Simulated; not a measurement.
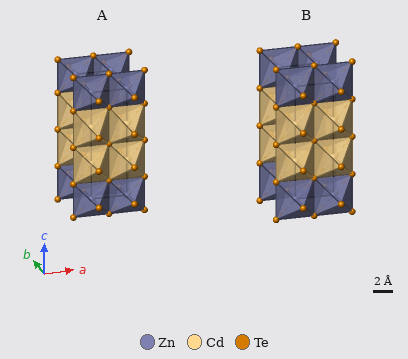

Two geometries of crystalline ZnCd₂Te₃ (built on the NaPr2Se3-71 type type), drawn at one scale. One is the start of a relaxation, the other its converged end. The picture is a polyhedral view of the conventional cell (2 times the calculation's cell), seen from a free direction. Lengths and directions refer to the drawn axes.

Theory: DFT, PBEsol, plane waves, PAW. Set-up: plane-wave cutoff 420 eV; k-point mesh 6 × 6 × 6; occupations fermi dirac; smearing width 0.03 eV; no spin polarisation; cell and atoms relaxed; force threshold 0.01 eV/Å; at most 120 steps.

Which one is relaxed?

Answer. Structure A is the relaxed one. Over 5 accepted moves (6 points after the start) the energy falls by 0.700 eV per cell of the calculation. The largest force component goes from 0.27 to 0.0012 eV/Å. Pressure: −6.23 GPa at the start and −0.01 GPa at the end. The SCF was repeated once at an unchanged geometry on a basis and grid sized afresh for the cell, which shifted the energy by 5.4 meV per cell of the calculation at most. The largest moves relative to the cell, 0.13 Å, are those of Te atoms. Largest moves by element: Te 0.13 Å, Cd 0.08 Å. Zn stays in place. Cell: a 4.387 → 4.108 Å (−6.4 %), b 6.212 → 5.939 Å (−4.4 %), c 13.293 → 12.578 Å (−5.4 %). Volume −15.3 %. Some distances before and after: Te–Zn 3.118 → 2.843 Å, Cd–Te 3.141 → 2.996 Å, Te–Zn 3.106 → 2.970 Å, Cd–Te 3.106 → 2.975 Å. Among the angles between lasting bonds that change: Cd–Te–Cd 178.7° → 173.2°, Te–Cd–Te 178.7° → 173.2°, Te–Zn–Te 89.4° → 92.5°. The space group stays Immm (No. 71). Cost: 82 s on 2 threads of Arm Neoverse V2 (shared host), peak memory 0.8 GiB.
